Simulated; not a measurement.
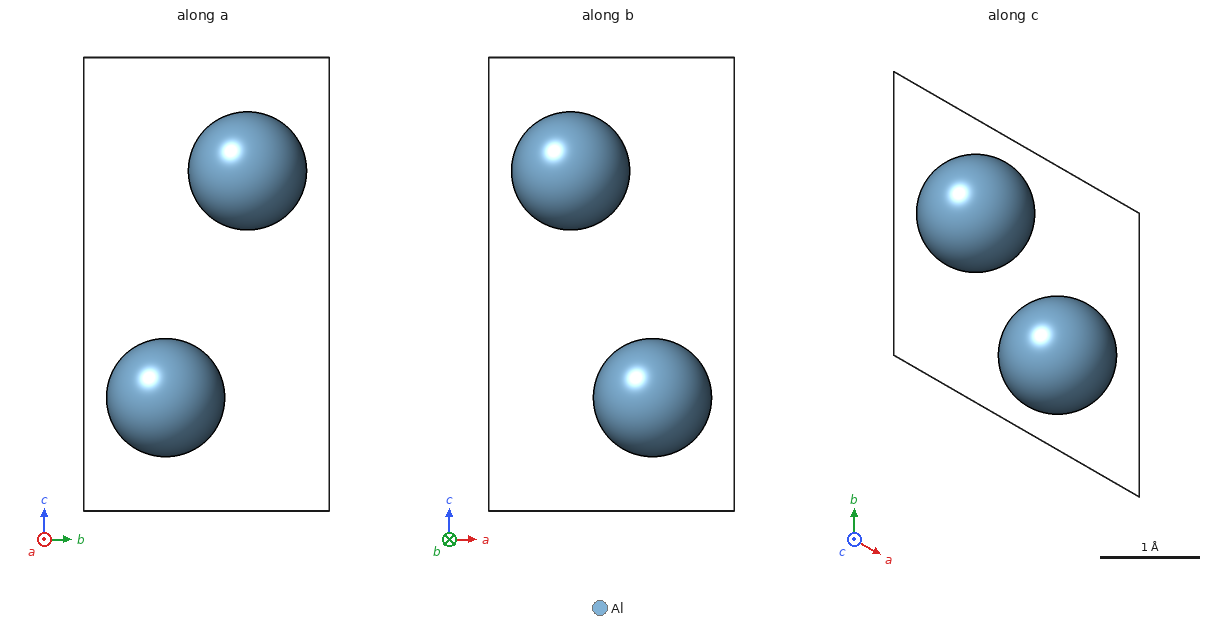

Spheres-only representation of a periodic structure, projected along the a axis, along the b axis and along the c axis. The lines enclose the conventional unit cell; boundary atoms appear with their images.

Lattice parameters: a = 2.8738 Å, b = 2.8738 Å, c = 4.5953 Å, α = 90.000°, β = 90.000°, γ = 120.000°.

> Reconstruct the structure as a CIF with its space group and independent sites.

```cif
data_structure
_symmetry_space_group_name_H-M 'P 63/m m c'
_symmetry_Int_Tables_number 194
_cell_length_a 2.8738
_cell_length_b 2.8738
_cell_length_c 4.5953
_cell_angle_alpha 90.000
_cell_angle_beta 90.000
_cell_angle_gamma 120.000
_cell_volume 32.87
loop_
_atom_site_label
_atom_site_type_symbol
_atom_site_symmetry_multiplicity
_atom_site_Wyckoff_symbol
_atom_site_fract_x
_atom_site_fract_y
_atom_site_fract_z
_atom_site_occupancy
Al1 Al 2 d 0.3333 0.6667 0.7500 1
```

The initial geometry was a structure type filled with this element by a generator (whether the element takes this form wasn't checked). The cell was then set to another volume. It was relaxed at fixed volume with DFT HSE06, scalar-relativistic, plane waves, PAW.

Timing: the HSE06 fixed-volume relaxation behind this (2 atoms in its input) needed 18 s (wall time) on 4 threads (processor not recorded). The program was a development build.
